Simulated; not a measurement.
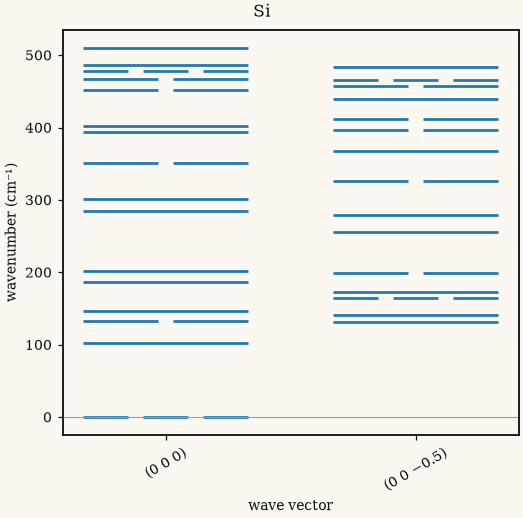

The picture above shows the phonon frequencies at several wave vectors (in fractions of the reciprocal vectors of the given cell) for Si, space group Cmmm (No. 65). Imaginary frequencies are drawn as negative.

Starting cell:
```
CELL_PARAMETERS angstrom
3.24067 -6.70546 0.00000
3.24067 6.70546 0.00000
0.00000 0.00000 3.85939
ATOMIC_POSITIONS crystal
Si 0.14857 0.48391 0.00000
Si 0.85143 0.51609 0.00000
Si 0.51609 0.85143 0.00000
Si 0.48391 0.14857 0.00000
Si 0.90450 0.72668 0.50000
Si 0.09550 0.27332 0.50000
Si 0.27332 0.09550 0.50000
Si 0.72668 0.90450 0.50000
```

Method: harmonic phonon frequencies at the irreducible points of a q mesh with atoms at rest in the given cell, q in fractions of the reciprocal cell vectors, no long-range term at q = 0, imaginary frequencies are negative, the first points where there are many; plane waves with PAW datasets. Level: PBE, no spin polarisation.

wave cutoff 420 eV; k mesh 6×6×10; occupations fixed; pressure 0 GPa; phonon method linear response; q mesh 1×1×2.

Q: Is the structure dynamically stable by these modes?

A: No frequency is imaginary, so the structure is stable to these displacements at the wave vectors computed.

Q: Where does the highest mode lie?

A: The highest mode among the wave vectors computed lies at 509.6 cm⁻¹, at (0 0 0).

Limits of the calculation: a crossing between the sampled k points may be missed; response not fully shown to be converged on the k mesh.

The computed values:

```json
{"at": "(0 0 0)", "frequency (cm⁻¹)": "0.0"}
{"at": "(0 0 0)", "frequency (cm⁻¹)": "0.0"}
{"at": "(0 0 0)", "frequency (cm⁻¹)": "0.0"}
{"at": "(0 0 0)", "frequency (cm⁻¹)": "102.0"}
{"at": "(0 0 0)", "frequency (cm⁻¹)": "132.6"}
{"at": "(0 0 0)", "frequency (cm⁻¹)": "137.2"}
{"at": "(0 0 0)", "frequency (cm⁻¹)": "146.5"}
{"at": "(0 0 0)", "frequency (cm⁻¹)": "186.7"}
{"at": "(0 0 0)", "frequency (cm⁻¹)": "201.3"}
{"at": "(0 0 0)", "frequency (cm⁻¹)": "284.2"}
{"at": "(0 0 0)", "frequency (cm⁻¹)": "300.9"}
{"at": "(0 0 0)", "frequency (cm⁻¹)": "351.5"}
{"at": "(0 0 0)", "frequency (cm⁻¹)": "357.6"}
{"at": "(0 0 0)", "frequency (cm⁻¹)": "393.8"}
{"at": "(0 0 0)", "frequency (cm⁻¹)": "402.7"}
{"at": "(0 0 0)", "frequency (cm⁻¹)": "451.8"}
{"at": "(0 0 0)", "frequency (cm⁻¹)": "457.8"}
{"at": "(0 0 0)", "frequency (cm⁻¹)": "466.9"}
{"at": "(0 0 0)", "frequency (cm⁻¹)": "472.2"}
{"at": "(0 0 0)", "frequency (cm⁻¹)": "477.7"}
{"at": "(0 0 0)", "frequency (cm⁻¹)": "479.8"}
{"at": "(0 0 0)", "frequency (cm⁻¹)": "480.1"}
{"at": "(0 0 0)", "frequency (cm⁻¹)": "486.9"}
{"at": "(0 0 0)", "frequency (cm⁻¹)": "509.6"}
{"at": "(0 0 -0.5)", "frequency (cm⁻¹)": "131.6"}
{"at": "(0 0 -0.5)", "frequency (cm⁻¹)": "140.4"}
{"at": "(0 0 -0.5)", "frequency (cm⁻¹)": "163.8"}
{"at": "(0 0 -0.5)", "frequency (cm⁻¹)": "165.3"}
{"at": "(0 0 -0.5)", "frequency (cm⁻¹)": "166.1"}
{"at": "(0 0 -0.5)", "frequency (cm⁻¹)": "173.3"}
{"at": "(0 0 -0.5)", "frequency (cm⁻¹)": "199.6"}
{"at": "(0 0 -0.5)", "frequency (cm⁻¹)": "199.8"}
{"at": "(0 0 -0.5)", "frequency (cm⁻¹)": "256.0"}
{"at": "(0 0 -0.5)", "frequency (cm⁻¹)": "278.8"}
{"at": "(0 0 -0.5)", "frequency (cm⁻¹)": "326.8"}
{"at": "(0 0 -0.5)", "frequency (cm⁻¹)": "332.8"}
{"at": "(0 0 -0.5)", "frequency (cm⁻¹)": "367.2"}
{"at": "(0 0 -0.5)", "frequency (cm⁻¹)": "396.1"}
{"at": "(0 0 -0.5)", "frequency (cm⁻¹)": "397.6"}
{"at": "(0 0 -0.5)", "frequency (cm⁻¹)": "411.9"}
{"at": "(0 0 -0.5)", "frequency (cm⁻¹)": "416.8"}
{"at": "(0 0 -0.5)", "frequency (cm⁻¹)": "440.0"}
{"at": "(0 0 -0.5)", "frequency (cm⁻¹)": "457.9"}
{"at": "(0 0 -0.5)", "frequency (cm⁻¹)": "459.2"}
{"at": "(0 0 -0.5)", "frequency (cm⁻¹)": "465.1"}
{"at": "(0 0 -0.5)", "frequency (cm⁻¹)": "466.1"}
{"at": "(0 0 -0.5)", "frequency (cm⁻¹)": "467.7"}
{"at": "(0 0 -0.5)", "frequency (cm⁻¹)": "483.8"}
```

Cost: the PBE phonon run behind this needed 24 min of wall time on one thread of Arm Neoverse V1, with a peak memory of 1.7 GiB. Launch command: `dft run input.yaml --threads 1 --pin off --max-ram 2560MiB --backend cpu --events-out ev --progress --plain --runs-dir out`. The host was shared with other jobs. The program was a development build.
